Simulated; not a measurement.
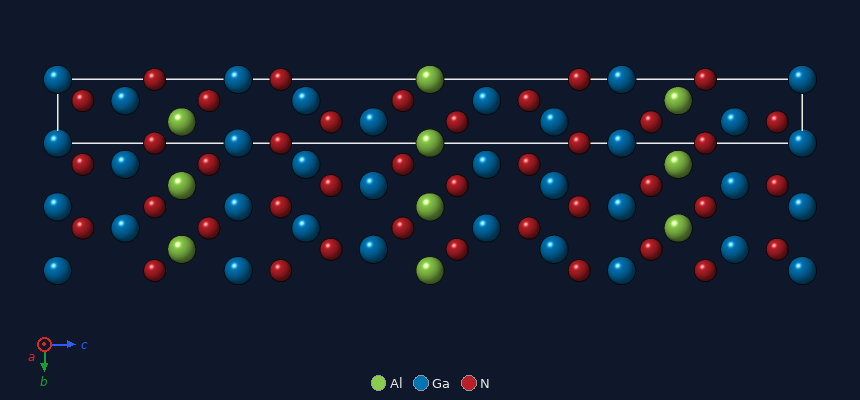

Projection along an edge of the hexagonal mesh, stacking direction c to the right. Every atom sits on one of the three columns of the mesh; call them A, B, C in the order in which they first turn up. The sequence starts with the first layer at or above the cell's origin.

System AlGa₃N₄; source of the atomic positions: the geometry relaxed with DFT PBE, scalar-relativistic, plane waves, PAW; the starting structure was generated, so it need not be a known form of this composition.

Q: Read off the stacking sequence over one period.

A: Ga(A) – N(B) – Ga(B) – N(A) – Al(C) – N(B) – Ga(A) – N(A) – Ga(B) – N(C) – Ga(C) – N(B) – Al(A) – N(C) – Ga(B) – N(B) – Ga(C) – N(A) – Ga(A) – N(C) – Al(B) – N(A) – Ga(C) – N(C) (24 layers in 31.23 Å).

Heights of the layers:

```tsv
layer	atoms (column)	height (Å)	to next (Å)
1	Ga(A)	0.00	1.05
2	N(B)	1.05	1.78
3	Ga(B)	2.83	1.23
4	N(A)	4.07	1.14
5	Al(C)	5.21	1.14
6	N(B)	6.34	1.23
7	Ga(A)	7.58	1.78
8	N(A)	9.36	1.05
9	Ga(B)	10.41	1.05
10	N(C)	11.46	1.78
11	Ga(C)	13.24	1.23
12	N(B)	14.48	1.14
13	Al(A)	15.62	1.14
14	N(C)	16.75	1.23
15	Ga(B)	17.99	1.78
16	N(B)	19.77	1.05
17	Ga(C)	20.82	1.05
18	N(A)	21.87	1.78
19	Ga(A)	23.65	1.23
20	N(C)	24.89	1.14
21	Al(B)	26.03	1.14
22	N(A)	27.16	1.23
23	Ga(C)	28.40	1.78
24	N(C)	30.18	1.05
```

Run time: the PBE cell relaxation behind this (8 atoms in its input) needed 1.8 min of wall time on one thread of Intel Xeon 6975P-C (Granite Rapids), with a peak memory of 0.78 GiB. Launch command: `dft run input.yaml --threads 1 --pin off --max-ram 2560MiB --backend cpu --events-out ev --progress --plain --runs-dir out`. The host was shared, so the time is rough. The program was a development build.
